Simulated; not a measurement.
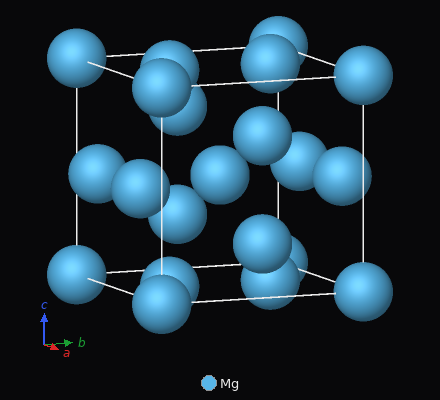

Mg (Pm-3n, No. 223): the end point of a relaxation with DFT, PBEsol, plane waves (420 eV) with PAW, scalar-relativistic; the starting structure was generated, so it need not be a known form of this composition.

```yaml
crystal:
  lattice:
    - [5.69023, 0.00000, 0.00000]
    - [0.00000, 5.69023, 0.00000]
    - [0.00000, 0.00000, 5.69023]
  atoms:
    - { symbol: Mg, position: [0.00000, 0.00000, 0.00000] }
    - { symbol: Mg, position: [0.50000, 0.50000, 0.50000] }
    - { symbol: Mg, position: [0.25000, 0.00000, 0.50000] }
    - { symbol: Mg, position: [0.75000, 0.00000, 0.50000] }
    - { symbol: Mg, position: [0.50000, 0.25000, 0.00000] }
    - { symbol: Mg, position: [0.50000, 0.75000, 0.00000] }
    - { symbol: Mg, position: [0.00000, 0.50000, 0.25000] }
    - { symbol: Mg, position: [0.00000, 0.50000, 0.75000] }
```

What will a HAADF-like image along [110] show? Simulated incoherent Z contrast: every atom adds Z^1.8 spread by a probe of 0.56 Å full width; channelling and multiple scattering are left out. The probe carries 15 % of its weight in a tail 2.5 times as wide. Shot noise and a slight drift were added.

The columns repeat on a rectangular net of 2.85 × 4.02 Å (plane group p2mm). All columns are alike (Mg). The shortest distance between visible columns is 1.01 Å in projection. Along the beam the structure repeats every 8.05 Å (by the cell; the image doesn't show it).

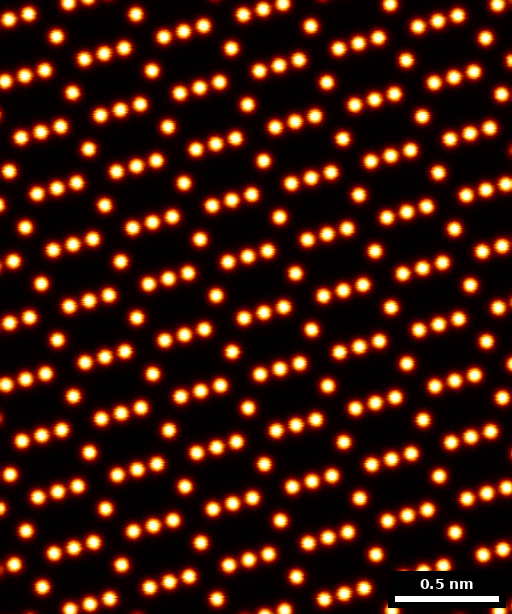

The simulated image.

Timing: the PBEsol relaxation behind this (8 atoms in its input) took 6 s of wall time on 4 threads of Arm Neoverse N1, with a peak memory of 0.5 GiB. Command: `dft run input.yaml --threads 4 --pin off --max-ram 8192MiB --backend cpu --events-out ev --progress --plain --runs-dir out`. The host was shared with other jobs. The program was a development build.
